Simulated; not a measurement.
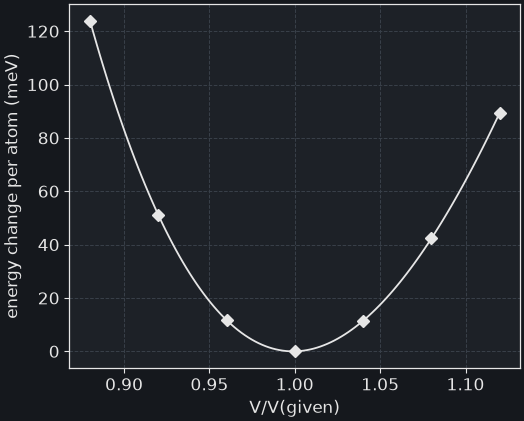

The figure shows the energy change per atom against V/V(given) for Zr, space group P6/mmm (No. 191).

The given structure:
```cif
data_structure
_symmetry_space_group_name_H-M 'P 1'
_symmetry_Int_Tables_number 1
_cell_length_a 4.9275
_cell_length_b 4.9275
_cell_length_c 3.0789
_cell_angle_alpha 90.000
_cell_angle_beta 90.000
_cell_angle_gamma 120.000
_cell_volume 64.74
loop_
_atom_site_label
_atom_site_type_symbol
_atom_site_fract_x
_atom_site_fract_y
_atom_site_fract_z
_atom_site_occupancy
Zr1 Zr 0.00000 0.00000 0.00000 1
Zr2 Zr 0.33333 0.66667 0.50000 1
Zr3 Zr 0.66667 0.33333 0.50000 1
```

How it was computed, with an electronic-structure code: plane-wave DFT, scalar-relativistic PAW made under PBE with cores redone for the functional, no dispersion; the given relaxed cell is scaled uniformly, energy at zero smearing counts from the unscaled cell, pressure at the given Fermi-Dirac smearing is positive in compression. Level: LDA, no spin polarisation.

```tsv
setting	value
wave cutoff	420 eV
smearing width	0.1 eV
k mesh	8×8×12
```

V(given) is 21.58 Å³/atom.

From this curve and the settings, what does the calculation give for the pressure at the same points?

The pressure falls from 17.07 GPa at V/V(given) 0.88 to −9.95 GPa at 1.12, and changes sign near 1.00.

| V/V(given) | pressure (GPa) |
| --- | --- |
| 0.88 | 17.07 |
| 0.92 | 10.31 |
| 0.96 | 4.69 |
| 1.00 | −0.01 |
| 1.04 | −3.93 |
| 1.08 | −7.21 |
| 1.12 | −9.95 |

Timing: 7 timed runs behind this (inputs of 3 atoms) needed 1.2 to 3 s of wall time each (median 1.8 s), on 2 threads of Intel Xeon 6975P-C (Granite Rapids). Launch command: `dft run input.yaml --threads 2 --pin off --max-ram 5120MiB --backend cpu --events-out ev --progress --plain --runs-dir out`. The hosts were shared, so the times are rough. The program was a development build.
